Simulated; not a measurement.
# Calculations on Si$_{64}$Mg

### Relaxation

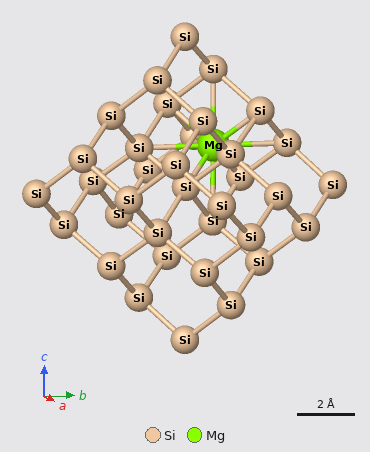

A defect cell of composition Si64Mg (cell charge +2), before the relaxation. A ball-and-stick model of the atoms within 5.8 Å of the atom that moves most (axes of the cell of the calculation (origin shifted)), seen slightly off an axis.

Level of theory: DFT, PBEsol, PAW, plane waves.

(plane-wave cutoff 420 eV; k-point mesh 1 × 1 × 1; mesh shifted by (0.25, 0.25, 0.25); no spin polarisation; atoms relaxed in a fixed cell; force threshold 0.03 eV/Å; at most 80 steps)

```xyz
65
Lattice="10.8656 0.0000 0.0000 0.0000 10.8656 0.0000 0.0000 0.0000 10.8656" Properties=species:S:1:pos:R:3 pbc="T T T"
Si    0.0031    0.0182    0.0245
Si   10.8347    0.0109    5.4127
Si    0.0013    5.4400    0.0143
Si    0.0120    5.4355    5.4321
Si    5.4569    0.0019    0.0171
Si    5.4240    0.0158    5.4029
Si    5.4431    5.4342    0.0141
Si    5.4260    5.4815    5.4222
Si    1.3328    1.3193    1.3421
Si    1.3598    1.3727    6.7826
Si    1.3708    6.7863    1.3412
Si    1.3234    6.7876    6.8266
Si    6.7865    1.3783    1.3271
Si    6.8192    1.3607    6.7979
Si    6.7760    6.8100    1.3634
Si    6.8115    6.8200    6.7886
Si    2.6876    2.7324   10.8421
Si    2.6879    2.7573    5.4307
Si    2.6941    8.1795    0.0058
Si    2.7101    8.1425    5.4401
Si    8.1300    2.7636    0.0122
Si    8.1641    2.6944    5.4526
Si    8.1592    8.1305    0.0124
Si    8.1161    8.1628    5.4667
Si    4.0544    4.0714    1.3298
Si    4.0571    4.0999    6.7906
Si    4.0850    9.4758    1.3774
Si    4.0346    9.5068    6.7656
Si    9.4823    4.1243    1.4076
Si    9.5481    4.1161    6.7987
Si    9.5142    9.5224    1.3396
Si    9.4850    9.5148    6.7990
Si    2.7473    0.0114    2.7452
Si    2.6956   10.8079    8.1923
Si    2.7070    5.4281    2.7345
Si    2.7239    5.4392    8.1738
Si    8.1756   10.8363    2.7131
Si    8.1209    0.0290    8.1712
Si    8.1595    5.4512    2.6861
Si    8.1583    5.4538    8.1236
Si    4.0592    1.3783    4.0448
Si    4.0941    1.3564    9.5517
Si    4.0993    6.7911    4.0730
Si    4.0904    6.7825    9.5182
Si    9.5257    1.3601    4.0858
Si    9.5137    1.3553    9.5311
Si    9.4785    6.7723    4.0955
Si    9.5375    6.7568    9.4975
Si    0.0346    2.7028    2.7480
Si   10.7936    2.7152    8.1266
Si   10.8549    8.1379    2.7135
Si    0.0072    8.1556    8.1230
Si    5.4656    2.7441    2.7794
Si    5.4048    2.7180    8.1533
Si    5.4144    8.1382    2.6816
Si    5.4095    8.1318    8.1393
Si    1.3542    4.0631    4.0814
Si    1.3494    4.0862    9.5199
Si    1.3566    9.4875    4.0403
Si    1.3767    9.4797    9.5330
Si    6.7802    4.0547    4.0669
Si    6.7838    4.0659    9.5233
Si    6.7645    9.5032    4.0611
Si    6.7775    9.4959    9.4902
Mg    4.1129    4.0849    4.0674
```

Q: Where does the relaxation end?

A: The energy falls by 1.552 eV per cell of the calculation in 2 geometry steps. The largest force component goes from 2.7 to 0.022 eV/Å. The atom that moves furthest is Si53 (0.19 Å along [1 −2 −3]). By element the largest moves are Si 0.19 Å, Mg 0.04 Å. The cell doesn't change. Among the contacts that change: Si53–Mg65 2.299 → 2.500 Å, Si53–Si61 2.259 → 2.436 Å, Si8–Mg65 2.347 → 2.512 Å, Si35–Mg65 2.357 → 2.501 Å. Bond angles that change, for instance: Si35–Si25–Si53 106.9° → 114.0°, Si13–Si53–Si25 105.8° → 111.7°, Si41–Si53–Si61 112.4° → 107.1°. The run took 3 s on 1 × NVIDIA GB200 with 8 threads of Arm Neoverse-V2, peak memory 1.7 GiB.

History of the run:

```json
{"step": "0", "E − E(0), meV/atom": "0.00", "largest force component, eV/Å": "2.7016"}
{"step": "1", "E − E(0), meV/atom": "-22.00", "largest force component, eV/Å": "0.8240"}
{"step": "2", "E − E(0), meV/atom": "-23.88", "largest force component, eV/Å": "0.0221"}
```

The end point in the same view:

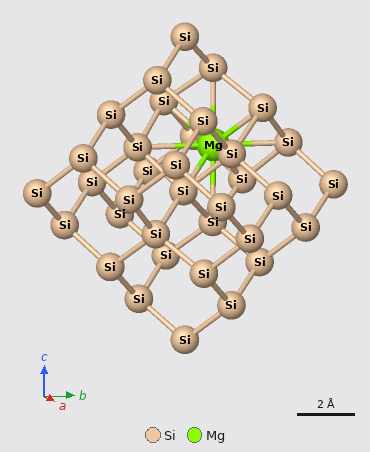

Limits of the set-up: the cell is charged, on a uniform background, and energies carry no finite-size correction.

### Relaxation

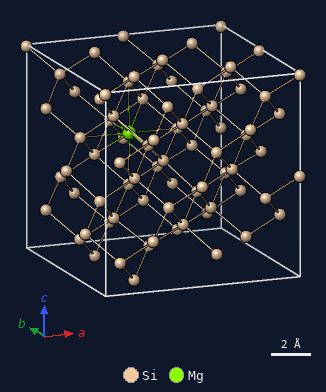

Starting structure of a defect cell of composition Si$_{64}$Mg. The picture is a ball-and-stick view of the cell of the calculation (origin shifted), seen slightly off an axis.

Method: DFT, PBEsol, PAW, plane waves.

Set-up: plane-wave cutoff 420 eV; k-point mesh 1 × 1 × 1; mesh shifted by (0.25, 0.25, 0.25); collinear spin; atoms relaxed in a fixed cell; force threshold 0.03 eV/Å; at most 80 steps.

```
Si Mg
1.0
    10.86558    0.00000    0.00000
     0.00000   10.86558    0.00000
     0.00000    0.00000   10.86558
Si Mg
64 1
Direct
  0.00028 0.00168 0.00225
  0.99716 0.00100 0.49815
  0.00012 0.50066 0.00132
  0.00110 0.50025 0.49993
  0.50222 0.00017 0.00158
  0.49919 0.00146 0.49725
  0.50095 0.50013 0.00129
  0.49938 0.50448 0.49903
  0.12266 0.12142 0.12352
  0.12515 0.12634 0.62423
  0.12616 0.62457 0.12344
  0.12180 0.62468 0.62828
  0.62458 0.12685 0.12214
  0.62760 0.12523 0.62564
  0.62362 0.62675 0.12548
  0.62689 0.62767 0.62478
  0.24735 0.25148 0.99784
  0.24738 0.25377 0.49981
  0.24795 0.75279 0.00053
  0.24942 0.74939 0.50068
  0.74824 0.25434 0.00113
  0.75137 0.24798 0.50182
  0.75092 0.74828 0.00114
  0.74695 0.75126 0.50312
  0.37314 0.37471 0.12239
  0.37339 0.37733 0.62497
  0.37596 0.87210 0.12676
  0.37132 0.87495 0.62267
  0.87269 0.37957 0.12954
  0.87875 0.37882 0.62571
  0.87562 0.87638 0.12328
  0.87294 0.87568 0.62574
  0.25284 0.00105 0.25265
  0.24808 0.99469 0.75397
  0.24913 0.49956 0.25167
  0.25069 0.50059 0.75226
  0.75243 0.99730 0.24969
  0.74740 0.00267 0.75202
  0.75095 0.50169 0.24721
  0.75084 0.50193 0.74765
  0.37358 0.12685 0.37226
  0.37679 0.12483 0.87908
  0.37727 0.62501 0.37485
  0.37645 0.62422 0.87600
  0.87669 0.12517 0.37604
  0.87559 0.12473 0.87719
  0.87234 0.62328 0.37692
  0.87777 0.62186 0.87409
  0.00318 0.24875 0.25291
  0.99338 0.24989 0.74793
  0.99902 0.74896 0.24973
  0.00067 0.75059 0.74759
  0.50302 0.25255 0.25580
  0.49742 0.25015 0.75038
  0.49831 0.74899 0.24679
  0.49786 0.74840 0.74909
  0.12463 0.37394 0.37562
  0.12419 0.37607 0.87615
  0.12485 0.87317 0.37184
  0.12671 0.87245 0.87736
  0.62401 0.37317 0.37429
  0.62434 0.37420 0.87647
  0.62256 0.87462 0.37376
  0.62376 0.87394 0.87342
  0.37852 0.37595 0.37434
```

What does the optimiser find from here?

Answer. The atom that moves furthest is Si53 (0.19 Å along [1 −2 −3]). By element the largest moves are Si 0.19 Å, Mg 0.03 Å. The lattice vectors keep their values. Among the contacts that change: Si53–Mg65 2.299 → 2.499 Å, Si53–Si61 2.259 → 2.443 Å, Si8–Mg65 2.347 → 2.498 Å, Si35–Mg65 2.357 → 2.505 Å. Among the angles between lasting bonds that change: Si35–Si25–Si53 106.9° → 115.2°, Si13–Si53–Si25 105.8° → 112.9°, Si18–Si41–Si53 108.8° → 115.2°. Over 3 geometry steps the energy falls by 1.512 eV per cell of the calculation. The largest force component goes from 2.6 to 0.023 eV/Å. The program noted that the starting moments weren't kept.

The end point in the same view:

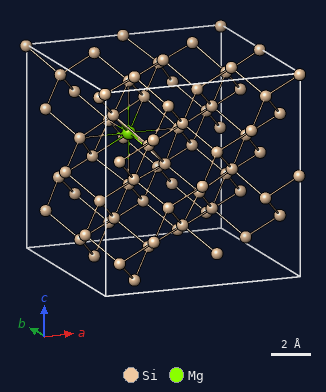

### Defect

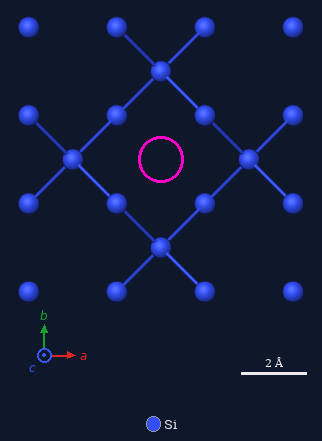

Perfect Si. A ball-and-stick model of the atoms within 6.0 Å of one point, in a slice 3.4 Å thick across the line of sight, seen along the c axis.

Level of theory: DFT, PBEsol, PAW, plane waves. Set-up: plane-wave cutoff 420 eV; k-point mesh 1 × 1 × 1; mesh shifted by (0.25, 0.25, 0.25); collinear spin. Fermi-Dirac smearing of 0.01 eV. The axes drawn are those of the host's conventional cell.

An extra magnesium atom is put between the host's atoms (an interstitial) at the ringed place, in charge state 0. The supercell has 64 sites, and the atoms are relaxed at the host's cell.

> Predict the relaxed surroundings of the defect.

The Mg atom starts at a place that has, in the undisturbed host, about 10 Si at 2.35 to 2.72 Å around it and ends with 10 Si at 2.50 to 2.77 Å. Of the host's atoms, a silicon atom moves furthest from its site, by 0.16 Å. The cell ends without a net magnetic moment.

The relaxed defect, seen from the same direction:

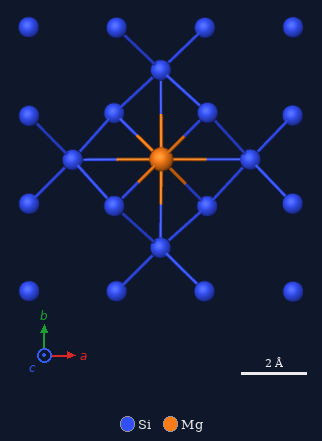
